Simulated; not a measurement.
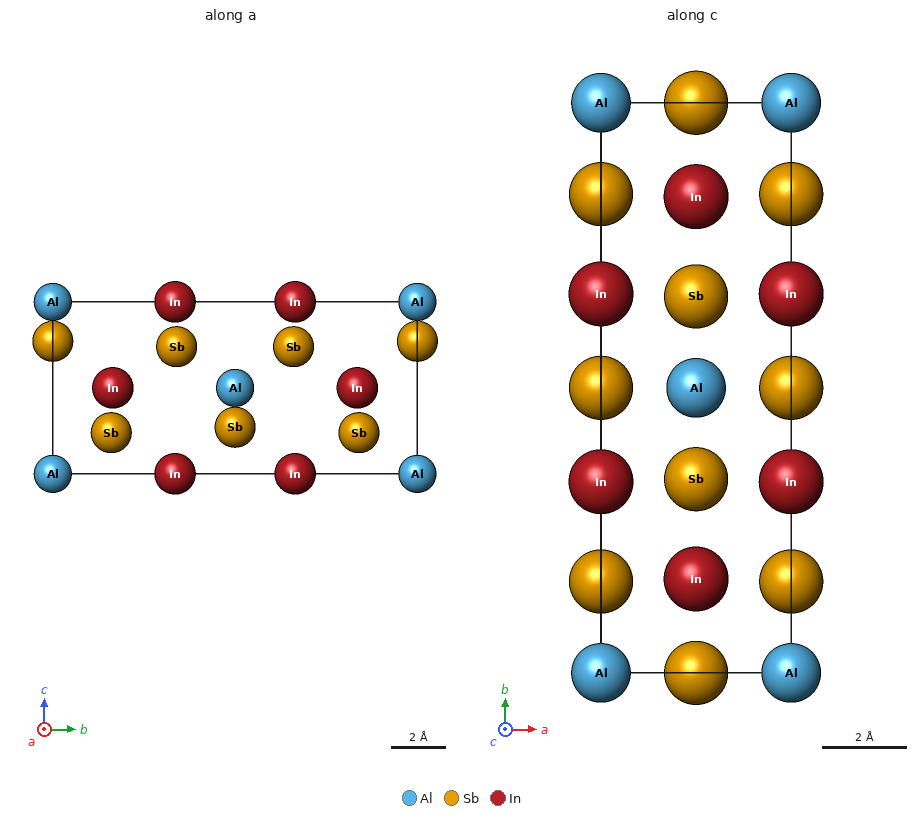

A spheres-only rendering, viewed along the a axis and along the c axis. The parallelepiped is the conventional unit cell.

AlIn2Sb3, space group Imm2 (No. 44), a = 4.54 Å, b = 13.62 Å, c = 6.42 Å, α = 90.00°, β = 90.00°, γ = 90.00°.

Setup: difference of finished runs, DFT, PBE0, plane waves, PAW; a 420 eV plane-wave basis.

Predict the gap.

Answer. A semiconductor at this level, with a gap of 1.45 eV.

The structure was taken from a structure type filled with these elements by a generator (whether the compound takes this form wasn't checked). Earlier steps of the study, as a rule a relaxation of our own, may have changed the cell and positions, so they can lie some per cent off the listed ones. It was the input of a calculation with the program.
